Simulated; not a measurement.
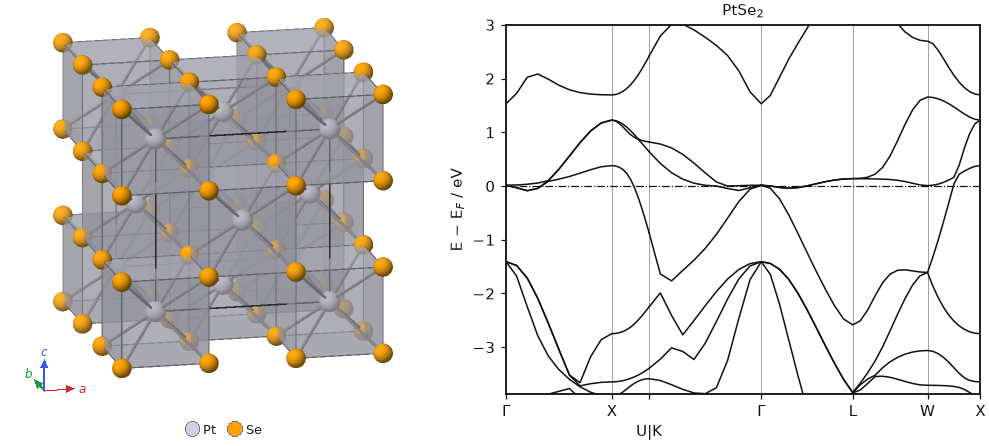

Band structure, beside the structure. Energies are counted from the Fermi level.

System: PtSe$_{2}$, space group Fm-3m, 3 atoms in the cell, fluorite type.

```yaml
crystal:
  lattice:
    - [0.00000, 3.13090, 3.13090]
    - [3.13090, 0.00000, 3.13090]
    - [3.13090, 3.13090, 0.00000]
  atoms:
    - { symbol: Pt, position: [0.00000, 0.00000, 0.00000] }
    - { symbol: Se, position: [0.25000, 0.25000, 0.25000] }
    - { symbol: Se, position: [0.75000, 0.75000, 0.75000] }
```

Method: DFT, PBE, plane waves, PAW, no spin polarisation, 8×8×8 k mesh, Fermi-Dirac smearing of 0.02 eV.

Q: Does this material conduct, going by its bands?

A: A metal: bands cross the Fermi level along this path.

Q: Which levels at L lie nearest to the Fermi level?

A: At L the nearest levels lie 2.58 eV below and 0.14 eV above the Fermi level.

Spin-orbit coupling is left out, which matters for Pt.

Run time: the PBE band structure behind this (3 atoms in its input) took 3.3 s (wall time) on 2 threads of Arm Neoverse V1, with a peak memory of 0.36 GiB. The host was shared with other jobs. The program was a development build.
